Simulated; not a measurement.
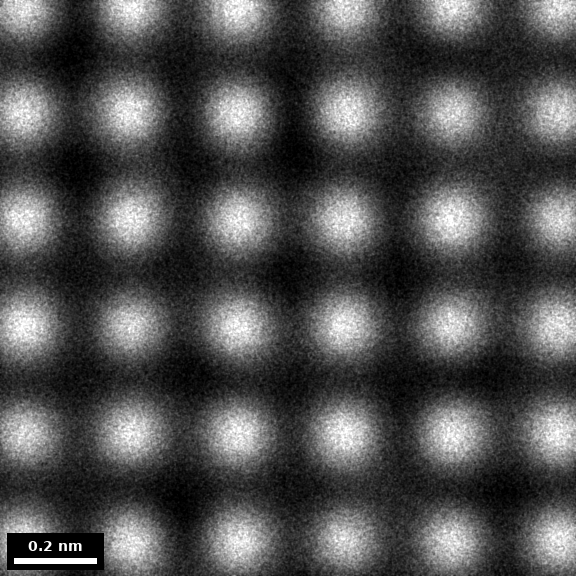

Z-contrast image of Ti (Pm-3m, No. 221) along [001]. The image is simulated as a sum over atoms of Z^1.7, blurred by a 1.30 Å probe (no channelling). The probe carries 15 % of its weight in a tail 2.5 times as wide. Shot noise and the speckle of an amorphous layer were added. Model: the input geometry of a calculation; the starting structure was generated, so it need not be a known form of this composition.

**Describe what the image shows.**

The columns repeat on a square net with a repeat of 2.60 Å (plane group p4mm). All columns are alike (Ti). The shortest distance between visible columns is 2.60 Å in projection. Along the beam the structure repeats every 2.60 Å (by the cell; the image doesn't show it).

Timing: the run behind this took 1.6 s (wall time) on 2 threads of Arm Neoverse V2. The host was shared, so the time is rough. The program was a development build.
